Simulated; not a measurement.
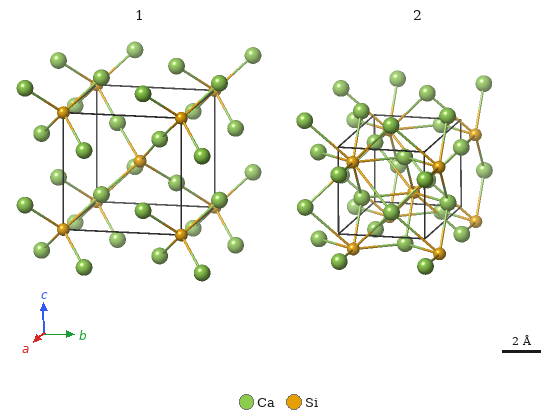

Two geometries of a crystal of Ca2Si (built on the Cu2O-224 type type), drawn at one scale. One is the start of a relaxation, the other its converged end. A ball-and-stick model of the cell of the calculation, seen slightly off an axis.

Theory: DFT, PBEsol, plane waves, PAW. (plane-wave cutoff 420 eV; k-point mesh 4 × 4 × 4; occupations fermi dirac; smearing width 0.05 eV; no spin polarisation; cell and atoms relaxed; force threshold 0.01 eV/Å; at most 120 steps)

Which geometry has the lower energy?

Answer. Structure 2 is the relaxed one. Case: shaken. The largest move relative to the cell is that of a Ca atom, 1.16 Å along [2 −1 1]. By element the largest moves are Ca 1.16 Å, Si 1.12 Å. Cell: a 6.506 → 7.525 Å (+15.7 %), b 6.439 → 4.720 Å (−26.7 %), c 6.357 → 4.720 Å (−25.8 %), α 89.3° → 90.0°, γ 91.7° → 90.0°. Volume −37.0 %. Near-neighbour distances that change, for instance: Ca–Si 6.908 → 3.478 Å, Ca–Si 6.873 → 3.478 Å, Ca–Si 5.337 → 2.976 Å, Ca–Si 5.273 → 2.976 Å. New near contacts form: Ca–Si (5.17 → 2.98 Å), Ca–Si (5.20 → 2.98 Å), Ca–Si (5.27 → 2.98 Å), Ca–Si (5.34 → 2.98 Å). Bond angles that change, for instance: Si–Ca–Si 178.0° → 106.3°, Si–Ca–Si 178.2° → 111.8°, Si–Ca–Si 177.4° → 111.8°. The space group (tolerance 0.01 Å) goes from P1 (No. 1) to P4/nmm (No. 129). After 17 accepted moves (19 points after the start) the energy has fallen by 681 meV per atom. Largest force component: 0.46 eV/Å at the start, 0.001 eV/Å at the end. Pressure: −0.62 GPa at the start and 0.00 GPa at the end. At 2 points the geometry stayed and the basis and grid were re-selected for the new cell (energy shift of 0.4 meV per atom at most each time).

Time and hardware: the PBEsol relaxation behind this (6 atoms in its input) took 3 min (wall time) on 2 threads of Arm Neoverse V2, with a peak memory of 0.56 GiB. Command: `dft run input.yaml --threads 2 --pin off --max-ram 2211MiB --backend cpu --events-out ev --progress --plain --runs-dir out`. The host was shared with other jobs. The program was a development build.
